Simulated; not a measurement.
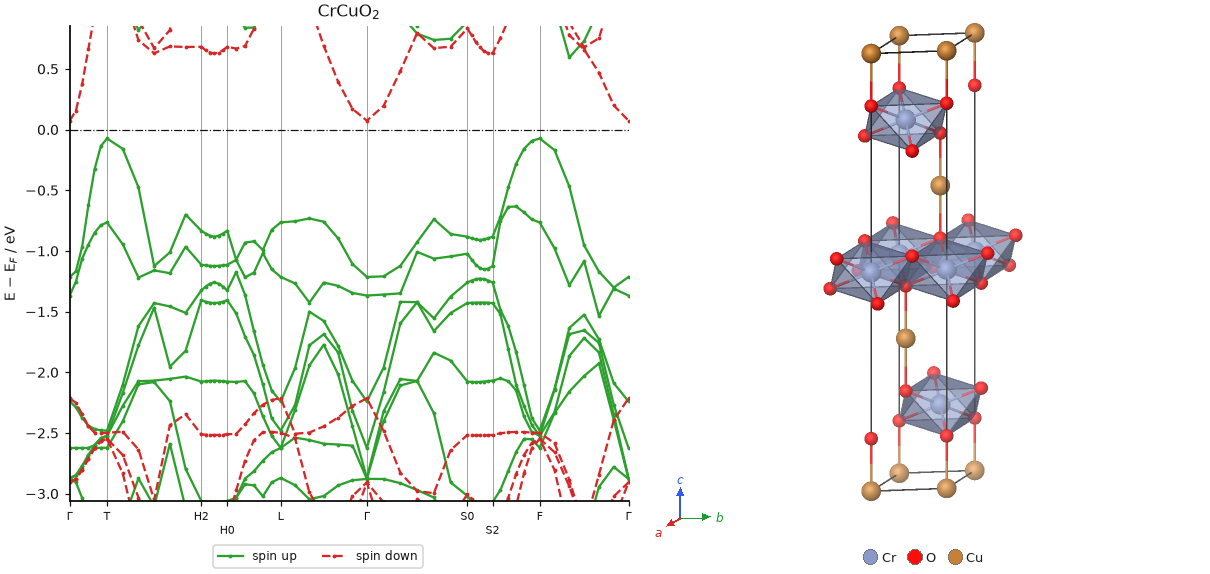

Band structure, beside the structure. Energies are counted from the Fermi level. The path runs straight from each named point to the next. The path has few k points, so lines between them are rough.

Calculation on CrCuO2, space group R-3m (No. 166), 8 atoms in the cell, a structure borrowed from another compound; a = 2.82 Å, b = 5.81 Å, c = 7.05 Å, α = 43.35°, β = 78.46°, γ = 75.95°.

Level of theory: DFT with PBE, PAW plane waves, Ueff = 6.46 eV on Cr d; Ueff = 6.29 eV on Cu d, spin-polarised, 7×7×7 k mesh, Fermi-Dirac smearing of 0.044 eV.

> What does the band structure say about the gap?

A semiconductor. The gap along this path is 0.15 eV and indirect, from the valence-band top at T to the conduction-band bottom at Γ; the smallest direct gap is 1.06 eV, between F and Γ. The top filled level has spin up and the bottom empty one spin down.

The run kept no symmetry, so the electronic state (orbital or magnetic order) can be less symmetric than the lattice. The structure was built from a prototype or by substitution, so it need not be a known phase. The atoms aren't at rest in this cell (largest force 7.6 eV/Å), so the relaxed material can differ. The cell is at 63 GPa in this functional.

Run time: the run behind this (8 atoms in its input) took 5.9 min of wall time on one thread (processor not recorded). The program was a development build.
